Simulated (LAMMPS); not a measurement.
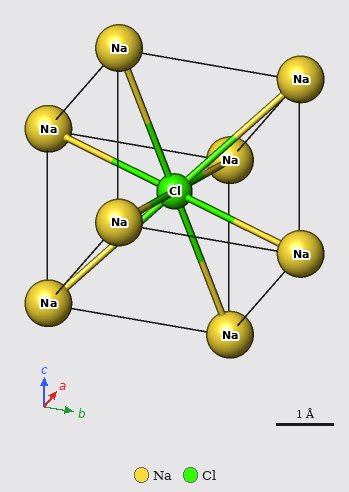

*The structure as given in the input (ball-and-stick view of the cell of the calculation, seen at an oblique angle).*

**Single-point calculation of NaCl**

System: NaCl (2 atoms in the cell).
Method: classical potential ffield.eim (style eim) (LAMMPS 22 Jul 2025 update 4).

The structure was built on a prototype by a generator. It belongs to a series of runs on one base structure; here: volume +3%.

## Input file
```
units metal
boundary p p p
atom_style charge
read_data data.lmp
pair_style eim
pair_coeff * * Na Cl ffield.eim Na Cl
thermo_style custom step pe press pxx pyy pzz pyz pxz pxy vol fmax
thermo_modify format float %.8f
dump 1 all custom 1 dump.lmp id type x y z fx fy fz
dump_modify 1 sort id format float %.8f
run 0
```

## File data.lmp
```
crystal

2 atoms
2 atom types

0.0 3.46075696 xlo xhi
0.0 3.46075696 ylo yhi
0.0 3.46075696 zlo zhi
0.00000000 0.00000000 0.00000000 xy xz yz

Masses

1 22.9898
2 35.4500

Atoms

1 1 0.0 0.01652200 0.01652200 0.01652200
2 2 0.0 1.74690048 1.74690048 1.74690048
```

Run on 1 thread of Arm Neoverse V1, 24 GiB of memory available, shared host.

Launch command:
```bash
lmp -in in.lmp -log none -nocite
```

## The program's output
```
using 1 OpenMP thread(s) per MPI task
Reading data file ...
  triclinic box = (0 0 0) to (3.460757 3.460757 3.460757) with tilt (0 0 0)
  1 by 1 by 1 MPI processor grid
  reading atoms ...
  2 atoms
  read_data CPU = 0.000 seconds
WARNING: No fixes with time integration, atoms won't move
Neighbor list info ...
  max neighbors/atom: 2000, page size: 100000
  master list distance cutoff = 9.606
  ghost atom cutoff = 9.606
  binsize = 4.803, bins = 1 1 1
  1 neighbor lists, perpetual/occasional/extra = 1 0 0
  (1) pair eim, perpetual
      attributes: half, newton on
      pair build: half/bin/atomonly/newton/tri
      stencil: half/bin/3d/tri
      bin: standard
Setting up Verlet run ...
  Unit style    : metal
  Current step  : 0
  Time step     : 0.001
Per MPI rank memory allocation (min/avg/max) = 3.365 | 3.365 | 3.365 Mbytes
   Step         PotEng         Press           Pxx            Pyy            Pzz            Pyz            Pxz            Pxy           Volume          Fmax
         0  -5.94637488 -32909.65247361 -32909.65247361 -32909.65247361 -32909.65247361 -0.00000000 -0.00000000 -0.00000000 41.44892802 0.00000000
Loop time of 2.245e-06 on 1 procs for 0 steps with 2 atoms

89.1% CPU use with 1 MPI tasks x 1 OpenMP threads

MPI task timing breakdown:
Section |  min time  |  avg time  |  max time  |%varavg| %total
---------------------------------------------------------------
Pair    | 0          | 0          | 0          |   0.0 |  0.00
Neigh   | 0          | 0          | 0          |   0.0 |  0.00
Comm    | 0          | 0          | 0          |   0.0 |  0.00
Output  | 0          | 0          | 0          |   0.0 |  0.00
Modify  | 0          | 0          | 0          |   0.0 |  0.00
Other   |            | 2.245e-06  |            |       |100.00

Nlocal:              2 ave           2 max           2 min
Histogram: 1 0 0 0 0 0 0 0 0 0
Nghost:            557 ave         557 max         557 min
Histogram: 1 0 0 0 0 0 0 0 0 0
Neighs:            168 ave         168 max         168 min
Histogram: 1 0 0 0 0 0 0 0 0 0

Total # of neighbors = 168
Ave neighs/atom = 84
Neighbor list builds = 0
Dangerous builds = 0
```

## Results in brief

| quantity | value |
| --- | --- |
| outcome | converged |
| space group (tolerance 0.01 Å) | Pm-3m (221) |
| potential energy | −5.9464 eV |
| pressure | −3.29 GPa |
| largest force (length of the vector) | under 0.001 eV/Å |
| peak memory | 0.035 GiB |

Timing: the LAMMPS run behind this (2 atoms in its input) took 0.12 s (wall time) on one thread of Arm Neoverse V1. The machine was shared with other jobs.
